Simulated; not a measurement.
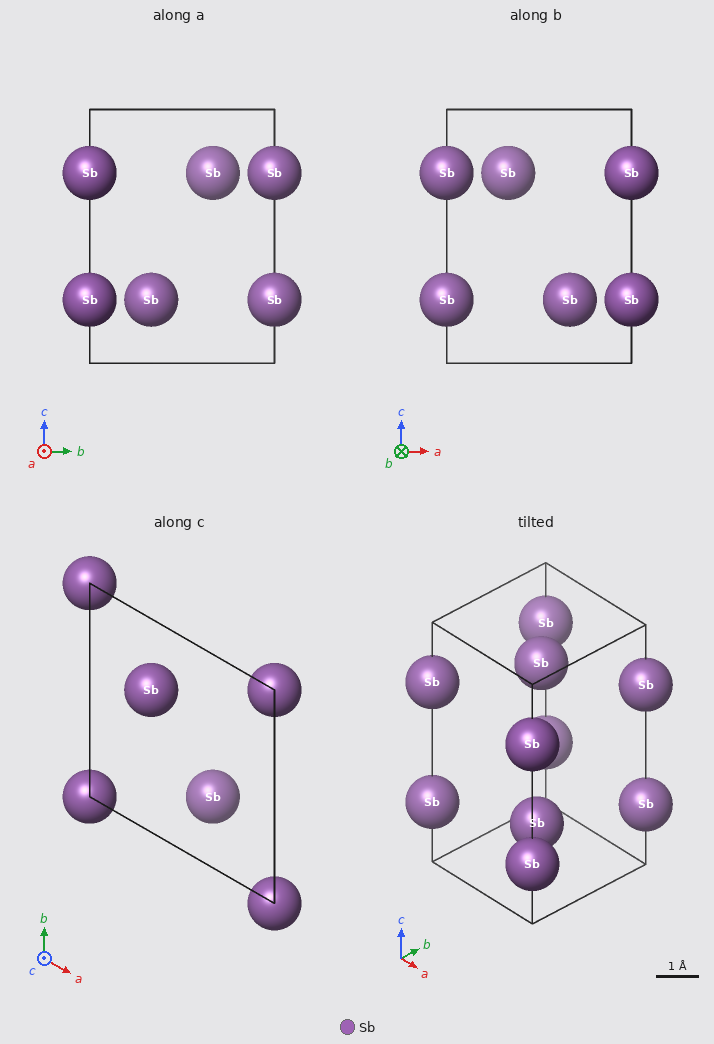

Drawn in the spheres-only manner and seen along the a axis, along the b axis, along the c axis and slightly off an axis. One conventional unit cell is framed, with atoms on its boundary repeated.

Lattice parameters: a = 5.1479 Å, b = 5.1479 Å, c = 6.1165 Å, α = 90.000°, β = 90.000°, γ = 120.000°.

Question: Record the structure as a CIF in P1 with every atom of the cell.

Answer:
```cif
data_structure
_symmetry_space_group_name_H-M 'P 1'
_symmetry_Int_Tables_number 1
_cell_length_a 5.1479
_cell_length_b 5.1479
_cell_length_c 6.1165
_cell_angle_alpha 90.000
_cell_angle_beta 90.000
_cell_angle_gamma 120.000
_cell_volume 140.37
loop_
_atom_site_label
_atom_site_type_symbol
_atom_site_fract_x
_atom_site_fract_y
_atom_site_fract_z
_atom_site_occupancy
Sb1 Sb 0.0000 0.0000 0.2500 1
Sb2 Sb 0.0000 0.0000 0.7500 1
Sb3 Sb 0.3333 0.6667 0.7500 1
Sb4 Sb 0.6667 0.3333 0.2500 1
```

The model was built from a textbook structure type filled with this element (whether it is the usual form wasn't checked). Relaxation method: DFT PBE, scalar-relativistic, plane waves, PAW.

The PBE cell relaxation behind this (4 atoms in its input) took 85 s on one thread (processor not recorded). The program was a development build.
